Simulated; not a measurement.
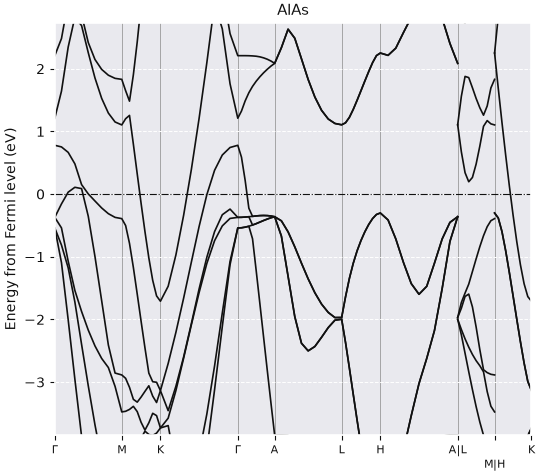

Band structure. Energies are counted from the Fermi level.

The input:

```
crystal:
  lattice:
    - [3.7579709011, 0.0, 0.0]
    - [-1.8789854506, 3.254498267, 0.0]
    - [0.0, 0.0, 5.9068880473]
  atoms:
    - { symbol: Al, position: [0.0, 0.0, 0.0] }
    - { symbol: Al, position: [0.0, 0.0, 0.5] }
    - { symbol: As, position: [0.3333333333, 0.6666666667, 0.25] }
    - { symbol: As, position: [0.6666666667, 0.3333333333, 0.75] }
kpoints:
  mp_grid: { grid: [12, 12, 4] }
  band_path:
    path:
      - [[0.0, 0.0, 0.0], [0.5, 4.166191470575e-19, 0.0], [0.3333333333333, 0.3333333333333, 0.0], [0.0, 0.0, 0.0], [0.0, 0.0, 0.5], [0.5, 4.166191470575e-19, 0.5], [0.3333333333333, 0.3333333333333, 0.5], [0.0, 0.0, 0.5]]
      - [[0.5, 4.166191470575e-19, 0.5], [0.5, 4.166191470575e-19, 0.0]]
      - [[0.3333333333333, 0.3333333333333, 0.5], [0.3333333333333, 0.3333333333333, 0.0]]
    npoints: 10
hamiltonian:
  xc: pbe
scf:
  occupations: { method: fermi_dirac, width: 0.02 }
  n_extra_bands: 5
output:
  forces: true
  stress: true
  eigenvalues: true
```

System: NiAs-type AlAs, space group P6_3/mmc (No. 194), 4 atoms in the cell, relaxed with r2SCAN.

Computed with an electronic-structure code: PBE, built-in PAW set, no spin polarisation, no spin-orbit coupling, 12×12×4 k mesh, 420 eV cutoff, Fermi-Dirac smearing of 0.02 eV.

**Metal, semiconductor or insulator?**

A metal: 3 bands cross the Fermi level along this path.

**Which levels at A lie nearest to the Fermi level?**

At A the nearest levels lie 0.36 eV below and 2.08 eV above the Fermi level.

Spin-orbit coupling is left out, which matters for As. The usual form of AlAs is zincblende. Bands are joined in order of energy, so crossings between the computed points show as kinks or gaps.

Timing: the PBE band structure behind this (4 atoms in its input) took 3.8 s (wall time) on 2 threads (processor not recorded). Command: `dft run input.yaml --threads 2 --pin off --max-ram 2211MiB --backend cpu --events-out ev --progress --plain --runs-dir out`. The program was a development build.
